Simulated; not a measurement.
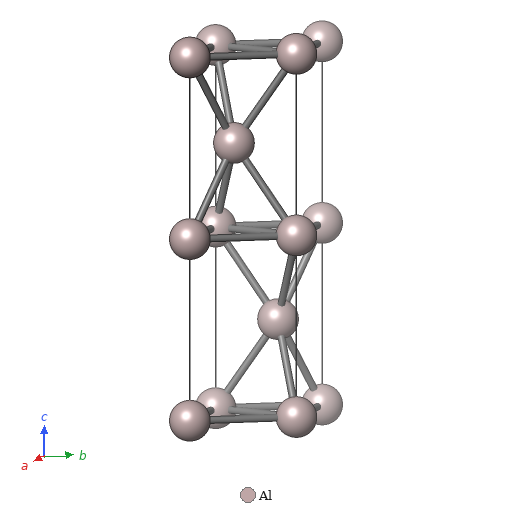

System: Al, space group P6_3/mmc (No. 194). The picture shows the cell.

Input of the run:
```
crystal:
  lattice:
    - [2.8553462491, 0.0, 0.0]
    - [-1.4276731246, 2.4728023883, 0.0]
    - [0.0, 0.0, 9.3899637228]
  atoms:
    - { symbol: Al, position: [0.0, 0.0, 0.5] }
    - { symbol: Al, position: [0.6666666667, 0.3333333333, 0.75] }
    - { symbol: Al, position: [0.0, 0.0, 0.0] }
    - { symbol: Al, position: [0.3333333333, 0.6666666667, 0.25] }
basis:
  ecutwfc: 420
kpoints:
  mp_grid: { grid: [18, 18, 6] }
hamiltonian:
  xc: pbe
scf:
  occupations: { method: fermi_dirac, width: 0.15 }
output:
  forces: true
  stress: true
  eigenvalues: true
elastic:
  mode: relaxed_ion
  amplitude: 0.005
  stencil: two_point
```

Run as:
```bash
dft run input.yaml --threads 1 --pin off --max-ram 2560MiB --backend cpu --events-out ev --progress --plain --runs-dir out
```

Method: elastic stress-strain coefficients at zero temperature from small strains of the given cell, Voigt order xx yy zz yz xz xy, Cartesian axes of the cell vectors; plane waves with PAW datasets, Γ-centred k mesh. Level: PBE, no spin polarisation.

```
         setting        value
     wave cutoff       420 eV
          k mesh      18×18×6
     occupations  Fermi–Dirac
  smearing width      0.15 eV
            ions      relaxed
strain amplitude        0.005
```

What does the calculation give for the sound velocities against the direction of travel in the xy and xz planes, from the elastic constants and the density?

Along x the longitudinal wave runs at 6.69 km/s and the transverse ones at 3.31 and 2.92 km/s; along y the longitudinal wave runs at 6.69 km/s and the transverse ones at 3.31 and 2.92 km/s; along z the longitudinal wave runs at 6.89 km/s and the transverse ones at 2.92 and 2.92 km/s; along x + y they run at 6.69, 3.31 and 2.92 km/s (density 2.7 g/cm³). Over all directions E runs from 67 to 102 GPa, a ratio of 1.53. E is 84 GPa along x, 84 GPa along y and 102 GPa along z, and 68 GPa along the body diagonal x + y + z. The Hill averages are K = 76 GPa and G = 29 GPa, Poisson's ratio 0.33; K/G = 2.67, above Pugh's empirical 1.75, a sign of ductile behaviour in a metal.

Stiffness matrix C (GPa), Voigt order:
```csv
,xx,yy,zz,yz,xz,xy
xx,121.1,61.7,48.7,0.0,0.0,0.0
yy,61.7,121.1,48.7,0.0,0.0,0.0
zz,48.7,48.7,128.2,0.0,0.0,0.0
yz,0.0,0.0,0.0,23.1,0.0,0.0
xz,0.0,0.0,0.0,0.0,23.1,0.0
xy,0.0,0.0,0.0,0.0,0.0,29.7
```

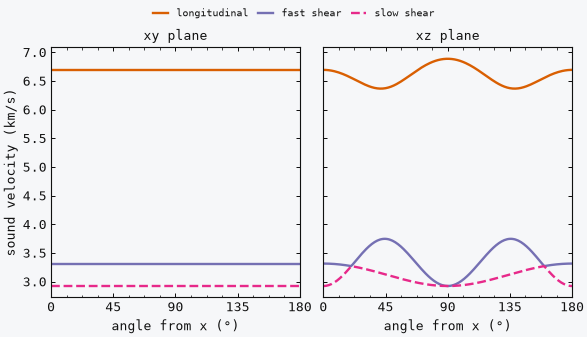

Note: metal sensitive to the k mesh.

Run time: the PBE elastic-constant run behind this (4 atoms in its input) took 3.6 min of wall time on one thread of Intel Xeon at 2.7 GHz, with a peak memory of 0.78 GiB. The host was shared, so the time is rough. The program was a development build.
